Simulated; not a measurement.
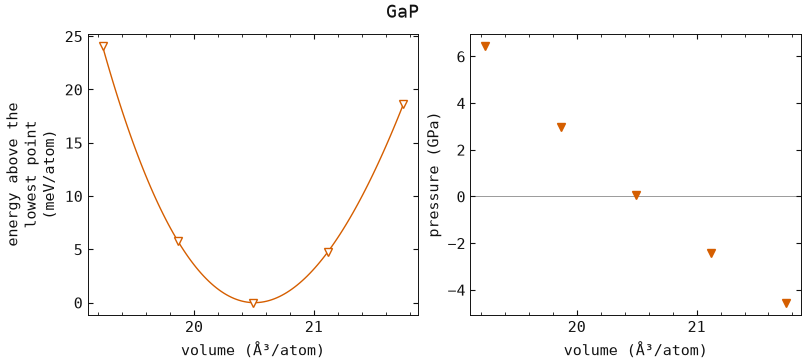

The picture above shows the energy above the lowest point and pressure against volume for GaP, space group F-43m (No. 216) (one of a set of cubic test structures, which need not be the stable phase).

Method: equation of state of a cubic crystal from periodic Kohn-Sham density functional theory without spin, third-order Birch-Murnaghan fit to the free energies; pressure corrected for the finite basis (development build). Level: HSE06.

structure type zinc blende; atoms in cell 2; space group number 216; lattice centring face-centred primitive; k mesh 4×4×4; occupation method Fermi–Dirac; occupation width 0.05 eV; wave cutoff 420 eV; datasets soft-1 PAW; density tolerance 1e-10 eV; bands 13; density cutoff ratio 4; search for lower states default; exchange singularity Wigner-Seitz.

Question: Give the fitted equation-of-state parameters.

Answer: A third-order Birch–Murnaghan fit gives V0 = 20.50 Å³/atom, B0 = 87.9 GPa and B′ = 4.3.

Question: What does the pressure do across the range?

Answer: It falls from 6.4 GPa at volume 19.24 Å³/atom to −4.5 GPa at 21.75 Å³/atom, and changes sign near 20.50 Å³/atom.

Note: modest k-mesh, values are not fully converged in k.
